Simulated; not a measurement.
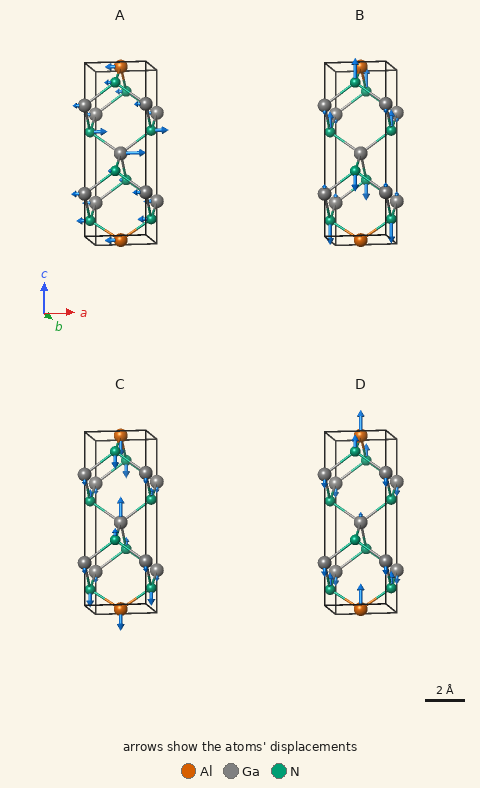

Four optical modes of crystalline AlGa3N4 (a generated structure) at the zone centre, in no order (one member of each degenerate set). The blue arrows are the displacements of the atoms (eigenvector over the root of the mass), of arbitrary overall length and sign. A ball-and-stick model of the cell of the calculation, seen from a free direction.

Computed with DFT PBE, scalar-relativistic, plane waves, PAW. Settings: plane-wave cutoff 420 eV; k-point mesh 8 × 8 × 4; occupations fixed; no spin polarisation.

Frequencies are those without the non-analytic (LO–TO) term.

**Rank the modes by frequency, softest first.**

A (161 cm⁻¹), C (261 cm⁻¹), D (399 cm⁻¹), B (691 cm⁻¹). A, E: All motion is along a; it mainly bends the Al–N, Ga–N bonds; the kinetic energy is shared as Ga 82 %, N 11 %, Al 7 %. C, B₂: All motion is along c; the kinetic energy is shared as Ga 70 %, Al 15 %, N 15 %. D, B₂: All motion is along c; the kinetic energy is shared as Ga 44 %, Al 39 %, N 17 %. B, A₁: The Al atoms stay at rest; all motion is along c; atoms of one kind move against one another, with no net shift of any sublattice; the kinetic energy is shared as N 89 %, Ga 11 %.

Time and hardware: the PBE phonon run behind this took 11 min of wall time on one thread of AMD EPYC 9B45 (Zen 5), with a peak memory of 2 GiB. The command was `dft run input.yaml --threads 1 --pin off --max-ram 2560MiB --backend cpu --events-out ev --progress --plain --runs-dir out`. The host was shared with other jobs. The program was a development build.
